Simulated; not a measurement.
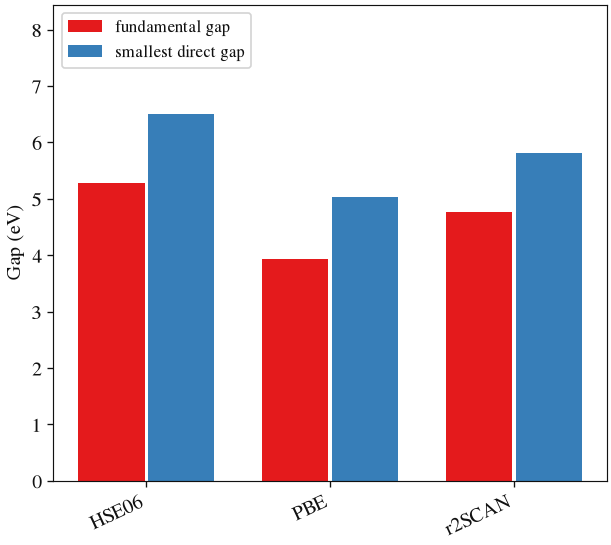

Gaps of AlN, space group I4/mmm (No. 139), 2 atoms in the cell, rocksalt type, epitaxial (xy) strain +3.0%, at several levels of theory on one cell (plane waves and PAW; edges over the mesh and the special points).

Q: How does the gap depend on the level, and does its kind change?

A: In rising order: PBE 3.94 eV, r2SCAN 4.77 eV and HSE06 5.28 eV. It is indirect at every level.

Time and hardware: 3 timed runs behind this took 0.58 to 35 s of wall time each, on 2 threads of AMD EPYC 7R13 (Zen 3), plus one NVIDIA H100 GPU for one of the runs. Shared hosts; development build.
